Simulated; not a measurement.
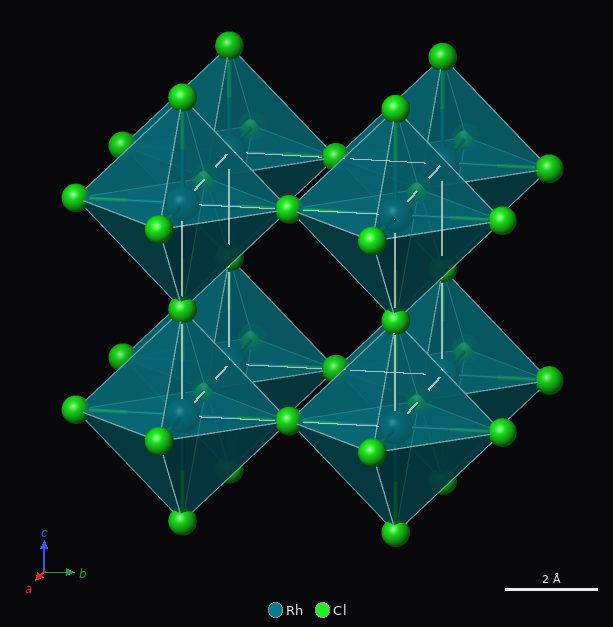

The crystal in a polyhedral representation, seen slightly off an axis. The parallelepiped is the conventional unit cell. A few atoms beyond the faces are included.

RhCl$_{3}$, ReO₃ type, space group Pm-3m (No. 221), a = 4.777 Å, b = 4.777 Å, c = 4.777 Å, α = 90.00°, β = 90.00°, γ = 90.00°. It goes back to a structure type filled with these elements by a generator (whether the compound takes this form wasn't checked). Earlier steps of the study, as a rule a relaxation of our own, may have changed the cell and positions, so they can lie some per cent off the listed ones. It went into a calculation with the program.

This one geometry was computed with an electronic-structure code (DFT, plane waves, PAW) at five levels of theory: PBEsol, PBE with spin-orbit coupling, PBE, LDA and r2SCAN.

> Which level gives the highest pressure at this volume, and what does that say about its equilibrium volume?

Highest: PBE with spin-orbit coupling (0.1 GPa) and PBE (0.0 GPa), which points to the largest equilibrium volume. Lowest, with the smallest volume: LDA (-4.6 GPa). Levels within 0.5 GPa of each other can't be told apart.

> How does the band gap change with the level of theory?

All levels give a metal.

> Collect the results in a table.

| level | cutoff (eV) | k-mesh of the run's cell | gap (eV) | pressure (GPa) |
| --- | --- | --- | --- | --- |
| PBEsol | 420 | 8×8×8 | metal | -2.7 |
| PBE with spin-orbit coupling | 420 | 8×8×8 | metal | 0.1 |
| PBE | 420 | 8×8×8 | metal | 0.0 |
| LDA | 420 | 8×8×8 | metal | -4.6 |
| r2SCAN | 500 | 8×8×8 | metal | -1.4 |

Gaps are taken on the k-mesh, the band path or extra points of each run.

Wall time of the runs with 4 atoms in the input: PBE single point, 1.9 s; LDA single point, 2.3 s; PBEsol single point, 2.4 s; r2SCAN single point, 6.9 s; PBE single point with spin-orbit coupling, 18 s. They ran on 2 threads of Arm Neoverse V2. Launch command: `dft run input.yaml --threads 2 --pin off --max-ram 2662MiB --backend cpu --events-out ev --progress --plain --runs-dir out`. This isn't a like-for-like benchmark. The hosts were shared with other jobs. The program was a development build.
